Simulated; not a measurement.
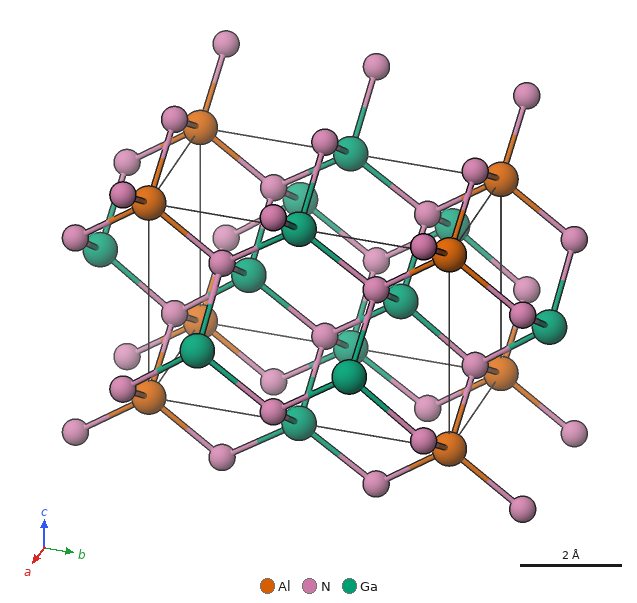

Figure: ball-and-stick view from a general direction. The frame is the conventional unit cell; atoms at its boundary are shown with their periodic copies. Periodic images bonded to atoms of the box are shown as well.

AlGa$_{3}$N$_{4}$, space group Pmm2 (No. 25), a = 3.16 Å, b = 6.32 Å, c = 4.46 Å, α = 90.00°, β = 90.00°, γ = 90.00°.

Calculation details: unnamed code, difference of finished runs, DFT, PBE0, plane waves, PAW; a 420 eV plane-wave basis.

Q: Is the electronic structure metallic or gapped?

A: An insulator at this level, with a gap of 4.27 eV.

The structure was taken from a structure type filled with these elements by a generator (whether the compound takes this form wasn't checked). Earlier steps of the study may have refined or changed the cell and positions. A calculation with the program used it as input.
